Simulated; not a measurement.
# As$_{2}$S$_{3}$: one change and its effect

System: As$_{2}$S$_{3}$ (Cmcm, 10 atoms in the cell).
Method of run A: DFT PBE, scalar-relativistic, plane waves, PAW, no spin polarisation.

The structure was made by a generator, so it may or may not be a known phase. Text and figures count atoms from 1; the logs count them from 0 in places.

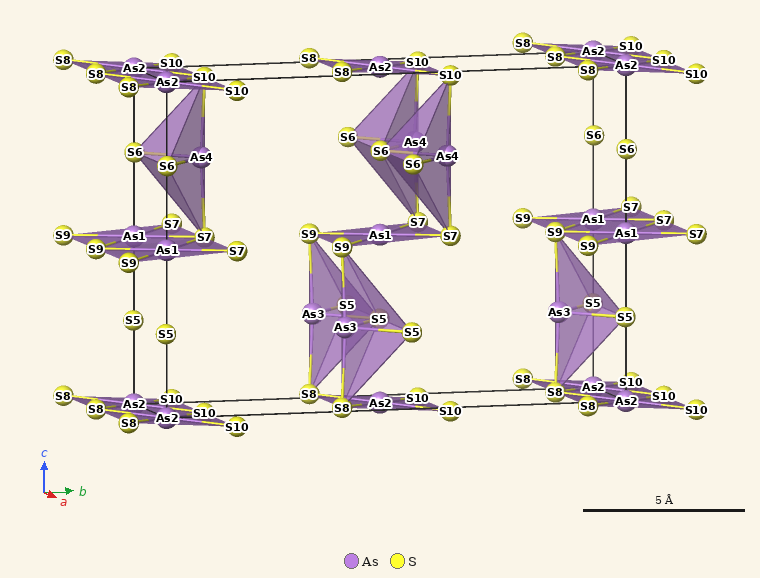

Figure 1. The input geometry (polyhedral view of the cell 2 times as large as that of the calculation, set on its symmetry axes, seen slightly off an axis; polyhedra are completed across the faces of the cell; atoms are numbered from 1 in the order of the input). An atom can appear more than once, as a periodic image.

### Input, run A
```yaml
crystal:
  lattice:
    - [1.7846179195, -7.4568556655, 0.0]
    - [1.7846179195, 7.4568556655, 0.0]
    - [0.0, 0.0, 10.534888974]
  atoms:
    - { symbol: As, position: [0.0, 0.0, 0.5] }
    - { symbol: As, position: [0.0, 0.0, 0.0] }
    - { symbol: As, position: [0.6108791356, 0.3891208644, 0.25] }
    - { symbol: As, position: [0.3891208644, 0.6108791356, 0.75] }
    - { symbol: S, position: [0.0014290701, 0.9985709299, 0.25] }
    - { symbol: S, position: [0.9985709299, 0.0014290701, 0.75] }
    - { symbol: S, position: [0.3819673191, 0.6180326809, 0.5112821928] }
    - { symbol: S, position: [0.6180326809, 0.3819673191, 0.0112821928] }
    - { symbol: S, position: [0.6180326809, 0.3819673191, 0.4887178072] }
    - { symbol: S, position: [0.3819673191, 0.6180326809, 0.9887178072] }
basis:
  ecutwfc: 420
kpoints:
  mp_grid: { grid: [12, 12, 4] }
  band_path:
    path:
      - [[0.0, 0.0, 0.0], [-0.5, 0.5, 0.0], [-0.26431921, 0.73568079, 0.0]]
      - [[0.26431921, 0.26431921, 0.0], [0.0, 0.0, 0.0], [0.0, 0.0, 0.5], [0.26431921, 0.26431921, 0.5]]
      - [[-0.26431921, 0.73568079, 0.5], [-0.5, 0.5, 0.5], [-0.5, 0.5, 0.0]]
      - [[0.0, 0.0, 0.0], [0.0, 0.5, 0.0], [0.0, 0.5, 0.5], [0.0, 0.0, 0.5], [-0.5, 0.5, 0.5]]
    npoints: 14
hamiltonian:
  xc: pbe
scf:
  occupations: { method: gaussian, width: 0.1 }
  n_extra_bands: 25
output:
  forces: true
  stress: true
  eigenvalues: true
  populations: true
  dos: { projected: true, de: 0.02, nscf_kmesh: { grid: [15, 15, 5] } }
  bader: true
  write_density: true
  write_potential: true
  elf: true
  volumetric_format: npy
```

Command:
```bash
dft run input.yaml --threads 1 --pin off --max-ram 2560MiB --backend cpu --events-out ev --progress --plain --runs-dir out
```

Hardware: 1 thread of AMD EPYC (Zen 4), 16 GiB of memory available, shared host.

### Output, shortened to warnings, some set-up lines, iterations and results (run A)
```
Basis set: ecut = 420 eV, 5471 PW (Γ), FFT grids on a1+a2, a2, a3, exchange–correlation on 48×108×144 points (8 copies of the dense FFT grid, shifted against one another)
Symmetry: 8 space group operations
k-points: 129 of 576
Initial density: superposition of atomic densities (neutral atoms: chi_scale 0, normalization atom), corrected by the library's trained network
[...]
SCF iter   1: F=—  HF=-24836.385011 eV  |F-HF|=—  |Δ(HF+E_count)|=         —  Δρ=3.43e-3  dr2=5.46e-2  ethr=1.77e-3  ⟨swp⟩=6.1  Hψ=39716  notcnv=0  defer=868
SCF iter   2: F=—  HF=-24836.403512 eV  |F-HF|=—  |Δ(HF+E_count)|=   1.85e-2  Δρ=3.56e-3  dr2=1.22e-1  ethr=5.68e-5  ⟨swp⟩=2.0  Hψ=14695  notcnv=0  defer=2030
SCF iter   3: F=—  HF=-24836.377301 eV  |F-HF|=—  |Δ(HF+E_count)|=   2.62e-2  Δρ=1.21e-3  dr2=1.36e-2  ethr=5.68e-5  ⟨swp⟩=2.0  Hψ=10537  notcnv=0  defer=2030
SCF iter   4: F=—  HF=-24836.374505 eV  |F-HF|=—  |Δ(HF+E_count)|=   2.80e-3  Δρ=2.93e-4  dr2=8.10e-4  ethr=1.42e-5  ⟨swp⟩=2.0  Hψ=9229  notcnv=0  defer=2030
SCF iter   5: F=—  HF=-24836.374347 eV  |F-HF|=—  |Δ(HF+E_count)|=   1.57e-4  Δρ=6.27e-5  dr2=1.46e-5  ethr=8.44e-7  ⟨swp⟩=2.0  Hψ=9706  notcnv=0  defer=2030
SCF iter   6: F=—  HF=-24836.374834 eV  |F-HF|=—  |Δ(HF+E_count)|=   4.87e-4  Δρ=2.62e-5  dr2=3.47e-6  ethr=1.52e-8  ⟨swp⟩=2.0  Hψ=12694  notcnv=0  defer=1505
SCF iter   7: F=—  HF=-24836.374835 eV  |F-HF|=—  |Δ(HF+E_count)|=   5.49e-7  Δρ=7.27e-6  dr2=1.92e-7  ethr=3.61e-9  ⟨swp⟩=2.0  Hψ=9421  notcnv=0  defer=1494
SCF iter   8: F=-24836.374835 eV  HF=-24836.374835 eV  |F-HF|=2.31e-9  |Δ(HF+E_count)|=   1.06e-7  Δρ=2.11e-6  dr2=1.70e-8  ethr=1.04e-10  ⟨swp⟩=16.9  Hψ=69980  notcnv=0
SCF 1 converged in 8 iterations: F = -24836.374835 eV  dr2 = 1.70e-8
NSCF: frozen V_eff on 158 k-points
NSCF: frozen V_eff on 192 k-points
SCF converged after 8 iterations
Free energy (F): -24836.374835 eV
Harris-Foulkes:  -24836.374835 eV  (|F-HF|=2.31e-9)
Internal energy: -24836.367478 eV  (E = F + TS)
E sigma→0 (E₀):  -24836.371156 eV
Entropy (-TS):   -0.007357 eV (-0.736 meV/atom)
Fermi energy:    4.477403 eV
--- Per-component energies (eV) ---
  E_band       = -1392.909237
  E_kinetic    = 1037.752761
  E_local      = -13114.566854  (includes V_loc(G=0)·N_el)
  E_nonlocal   = -2508.990736
  E_hartree    = 6561.186587
  E_xc         = -894.347194
  E_vxc        = -834.006291  (∫ρ·V_xc dr)
  E_paw        = -10938.259017  (= ΣΔE_a)
  E_vpaw       = 904.521740  (= ΣTr[D̂ρ^β])
  E_aug_tail   = 0.000042  (compensation charges beyond the density's cutoff)
  E_ewald      = -4979.143066
  E_smearing   = -0.007357  (= −TS)
  E_closure    = -0.000000  (closes the sum)
  Σ components = -24836.374835   (vs F -24836.374835, Δ=0.00e0)
--- Forces (eV/Å), atoms counted from 1 ---
  atom   1  As     0.00000000     0.00000000     0.00000000
  atom   2  As     0.00000000     0.00000000     0.00000000
  atom   3  As     0.00000000    -0.00297149     0.00000000
  atom   4  As    -0.00000000     0.00297149    -0.00000000
  atom   5  S     -0.00000000     0.00374731    -0.00000000
  atom   6  S      0.00000000    -0.00374731     0.00000000
  atom   7  S      0.00000000    -0.00076709    -0.00127743
  atom   8  S     -0.00000000     0.00076709    -0.00127743
  atom   9  S     -0.00000000     0.00076709     0.00127743
  atom  10  S      0.00000000    -0.00076709     0.00127743
  max |Σ_I F_I| component: 2.17e-19 eV/Å
--- Stress (GPa, compression-positive) ---
       -0.000551      -0.000000      -0.000000
       -0.000000       0.003631       0.000000
       -0.000000       0.000000       0.014966
  P = ⅓ Tr σ = 0.0060 GPa (0.060 kbar)
--- Löwdin populations: 10 sites ---
  site symbol       q [e]
     0     As     14.5257
     1     As     14.5257
     2     As     14.5408
     3     As     14.5408
     4      S      6.0485
     5      S      6.0485
     6      S      6.2968
     7      S      6.2968
     8      S      6.2968
     9      S      6.2968
  spilling = 0.006073 (of n_electrons = 96.000000)
--- Bader charges: 10 sites ---
  site symbol  charge [e]  shift [e]
     0     As      0.8664     0.0028
     1     As      0.8664     0.0028
     2     As      0.8098     0.0027
     3     As      0.8098     0.0027
     4      S     -0.4807     0.0019
     5      S     -0.4807     0.0019
     6      S     -0.5978     0.0018
     7      S     -0.5978     0.0018
     8      S     -0.5978     0.0018
     9      S     -0.5978     0.0018
  estimated error of the sums over rays = 2.7e-4 e
```

For run B the input was changed thus:
```diff
-  xc: pbe
+  xc: pbesol
```

What does this change do to the results?

The total energies belong to different methods, so their difference says nothing on which is more stable or more accurate. The pressure goes from 0.01 to −2.05 GPa. The largest force goes from 0.004 to 0.259 eV/Å. The functional changes from PBE to PBEsol. Along LDA, PBEsol, PBE and RPBE the binding weakens and the preferred volume grows, so the same cell is under more pressure with the later ones. The SCF takes 7 iterations against 8.

### Output, shortened to warnings, some set-up lines, iterations and results (run B)
```
Basis set: ecut = 420 eV, 5471 PW (Γ), FFT grids on a1+a2, a2, a3, exchange–correlation on 48×108×144 points (8 copies of the dense FFT grid, shifted against one another)
Symmetry: 8 space group operations
k-points: 129 of 576
Initial density: superposition of atomic densities (neutral atoms: chi_scale 0, normalization atom), corrected by the library's trained network
[...]
SCF iter   1: F=—  HF=-24561.082438 eV  |F-HF|=—  |Δ(HF+E_count)|=         —  Δρ=4.40e-3  dr2=6.90e-2  ethr=1.77e-3  ⟨swp⟩=6.1  Hψ=39816  notcnv=0  defer=893
SCF iter   2: F=—  HF=-24561.071505 eV  |F-HF|=—  |Δ(HF+E_count)|=   1.09e-2  Δρ=2.47e-3  dr2=2.26e-2  ethr=7.19e-5  ⟨swp⟩=2.0  Hψ=15163  notcnv=0  defer=1858
SCF iter   3: F=—  HF=-24561.063557 eV  |F-HF|=—  |Δ(HF+E_count)|=   7.95e-3  Δρ=3.17e-4  dr2=4.94e-4  ethr=2.35e-5  ⟨swp⟩=2.0  Hψ=10561  notcnv=0  defer=1858
SCF iter   4: F=—  HF=-24561.063452 eV  |F-HF|=—  |Δ(HF+E_count)|=   1.05e-4  Δρ=1.25e-4  dr2=9.73e-5  ethr=5.15e-7  ⟨swp⟩=2.0  Hψ=11930  notcnv=0  defer=1858
SCF iter   5: F=—  HF=-24561.063753 eV  |F-HF|=—  |Δ(HF+E_count)|=   3.01e-4  Δρ=4.12e-5  dr2=1.40e-5  ethr=1.01e-7  ⟨swp⟩=2.0  Hψ=9829  notcnv=0  defer=1858
SCF iter   6: F=—  HF=-24561.063751 eV  |F-HF|=—  |Δ(HF+E_count)|=   1.69e-6  Δρ=1.29e-5  dr2=1.41e-6  ethr=1.46e-8  ⟨swp⟩=2.0  Hψ=9485  notcnv=0  defer=1858
SCF iter   7: F=-24561.063751 eV  HF=-24561.063751 eV  |F-HF|=1.09e-8  |Δ(HF+E_count)|=   2.99e-8  Δρ=4.30e-6  dr2=5.92e-8  ethr=1.04e-10  ⟨swp⟩=16.3  Hψ=73758  notcnv=0
SCF 1 converged in 7 iterations: F = -24561.063751 eV  dr2 = 5.92e-8
NSCF: frozen V_eff on 158 k-points
NSCF: frozen V_eff on 192 k-points
SCF converged after 7 iterations
Free energy (F): -24561.063751 eV
Harris-Foulkes:  -24561.063751 eV  (|F-HF|=1.09e-8)
Internal energy: -24561.056214 eV  (E = F + TS)
E sigma→0 (E₀):  -24561.059983 eV
Entropy (-TS):   -0.007537 eV (-0.754 meV/atom)
Fermi energy:    4.387966 eV
--- Per-component energies (eV) ---
  E_band       = -1399.053211
  E_kinetic    = 1035.541787
  E_local      = -13125.879352  (includes V_loc(G=0)·N_el)
  E_nonlocal   = -2498.935473
  E_hartree    = 6560.854060
  E_xc         = -885.012415
  E_vxc        = -831.987125  (∫ρ·V_xc dr)
  E_paw        = -10672.719205  (= ΣΔE_a)
  E_vpaw       = 900.497367  (= ΣTr[D̂ρ^β])
  E_aug_tail   = 0.000041  (compensation charges beyond the density's cutoff)
  E_ewald      = -4979.143066
  E_core_change = 4.237411  (= ΣΔE_core)
  E_smearing   = -0.007537  (= −TS)
  E_closure    = 0.000000  (closes the sum)
  Σ components = -24561.063751   (vs F -24561.063751, Δ=0.00e0)
--- Forces (eV/Å), atoms counted from 1 ---
  atom   1  As     0.00000000     0.00000000     0.00000000
  atom   2  As     0.00000000     0.00000000     0.00000000
  atom   3  As     0.00000000     0.22238075     0.00000000
  atom   4  As    -0.00000000    -0.22238075    -0.00000000
  atom   5  S     -0.00000000    -0.15941987    -0.00000000
  atom   6  S      0.00000000     0.15941987     0.00000000
  atom   7  S      0.00000000    -0.23279362     0.11466097
  atom   8  S     -0.00000000     0.23279362     0.11466097
  atom   9  S     -0.00000000     0.23279362    -0.11466097
  atom  10  S      0.00000000    -0.23279362    -0.11466097
  max |Σ_I F_I| component: 2.78e-17 eV/Å
--- Stress (GPa, compression-positive) ---
       -2.322870      -0.000000      -0.000000
       -0.000000      -1.574757       0.000000
       -0.000000       0.000000      -2.256023
  P = ⅓ Tr σ = -2.0512 GPa (-20.512 kbar)
--- Löwdin populations: 10 sites ---
  site symbol       q [e]
     0     As     14.5473
     1     As     14.5473
     2     As     14.5582
     3     As     14.5582
     4      S      6.0354
     5      S      6.0354
     6      S      6.2815
     7      S      6.2815
     8      S      6.2815
     9      S      6.2815
  spilling = 0.006171 (of n_electrons = 96.000000)
--- Bader charges: 10 sites ---
  site symbol  charge [e]  shift [e]
     0     As      0.8395     0.0027
     1     As      0.8395     0.0027
     2     As      0.7875     0.0026
     3     As      0.7875     0.0026
     4      S     -0.4648     0.0019
     5      S     -0.4648     0.0019
     6      S     -0.5811     0.0017
     7      S     -0.5811     0.0017
     8      S     -0.5811     0.0017
     9      S     -0.5811     0.0017
[...]
```

### The two runs side by side

| quantity | run A | run B |
| --- | --- | --- |
| outcome | converged | converged |
| free energy per atom (eV) | −2483.6375 | −2456.1064 |
| energy per atom, smearing taken to zero (eV) | −2483.6371 | −2456.1060 |
| gap on the mesh (eV) | 0.00 | 0.00 |
| pressure (GPa) | 0.01 | −2.05 |
| largest force (eV/Å) | 0.004 | 0.259 |
| SCF iterations | 8 | 7 |
| irreducible k-points | 129 | 129 |
| plane waves at Γ | 5471 | 5471 |
| wall time (shared host) | 4.9 min | 4.8 min |
